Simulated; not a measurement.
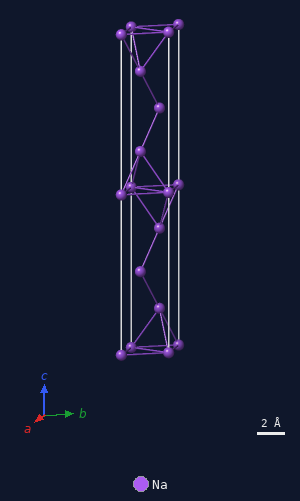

Lattice vibrations of crystalline Na (a generated structure), space group P6₃/mmc (No. 194), at the zone centre. A ball-and-stick model of the cell of the calculation, seen slightly off an axis.

Method: DFT PBE, scalar-relativistic, plane waves, PAW.

Input file:
```yaml
crystal:
  lattice:
    - [3.7509929876, -2.89e-08, 0.0]
    - [-1.8754964688, 3.2484552312, 0.0]
    - [0.0, 0.0, 24.4403908747]
  atoms:
    - { symbol: Na, position: [0.3333333333, 0.6666666667, 0.75] }
    - { symbol: Na, position: [0.6666666667, 0.3333333333, 0.8749966601] }
    - { symbol: Na, position: [0.0, 0.0, 0.0] }
    - { symbol: Na, position: [0.3333333333, 0.6666666667, 0.1250033399] }
    - { symbol: Na, position: [0.6666666667, 0.3333333333, 0.25] }
    - { symbol: Na, position: [0.3333333333, 0.6666666667, 0.3749966601] }
    - { symbol: Na, position: [0.0, 0.0, 0.5] }
    - { symbol: Na, position: [0.6666666667, 0.3333333333, 0.6250033399] }
basis:
  ecutwfc: 420
kpoints:
  mp_grid: { grid: [12, 12, 2] }
hamiltonian:
  xc: pbe
scf:
  occupations: { method: fermi_dirac, width: 0.15 }
output:
  eigenvalues: true
phonons:
  method: dfpt
  eigenvectors: true
  qmesh: [2, 2, 1]
  temperatures: { t_max: 1000, t_step: 100 }
  qpath:
    path:
      - [[0.0, 0.0, 0.0], [0.5, 0.0, 0.0], [0.33333333, 0.33333333, 0.0], [0.0, 0.0, 0.0], [0.0, 0.0, 0.5], [0.5, 0.0, 0.5], [0.33333333, 0.33333333, 0.5], [0.0, 0.0, 0.5]]
      - [[0.5, 0.0, 0.5], [0.5, 0.0, 0.0]]
      - [[0.33333333, 0.33333333, 0.5], [0.33333333, 0.33333333, 0.0]]
    npoints: 8
```

Command:
```bash
dft run input.yaml --threads 4 --pin off --max-ram 8192MiB --backend cpu --events-out ev --progress --plain --runs-dir out
```

The frequencies depend somewhat on the k-mesh and the smearing.

Which optical modes does it have, at what frequencies, and is it stable there?

The calculation's cell holds 8 atoms, so there are 21 optical modes, in 8 levels. No level is unstable.

| level | symmetry | frequency (cm⁻¹) | activity |
| --- | --- | --- | --- |
| 1 | 4-fold | 21 | not assigned |
| 2 | 4-fold | 39 | not assigned |
| 3 | 4-fold | 51 | not assigned |
| 4 | two close modes | 52 | not assigned |
| 5 | E₁u | 55 | infrared-active |
| 6 | two close modes | 93 | not assigned |
| 7 | two close modes | 119 | not assigned |
| 8 | A₂u | 129 | infrared-active |

In this calculation the crystal has no gap, so free carriers would screen its infrared response.

The modes drawn as arrows (one member of each degenerate set), 6 of the levels:

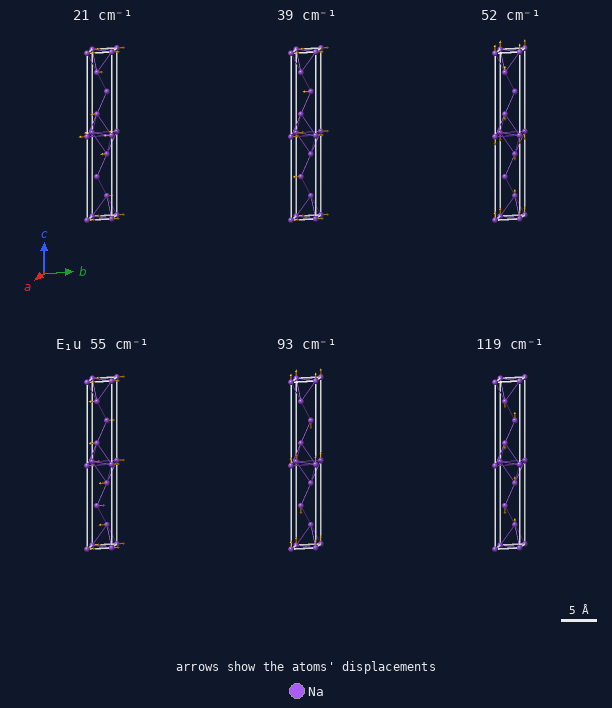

Time and hardware: the PBE phonon run behind this took 9.8 min (wall time) on 4 threads of AMD EPYC 7R43 (Zen 3), with a peak memory of 2.8 GiB. The host was shared, and the program was a development build.
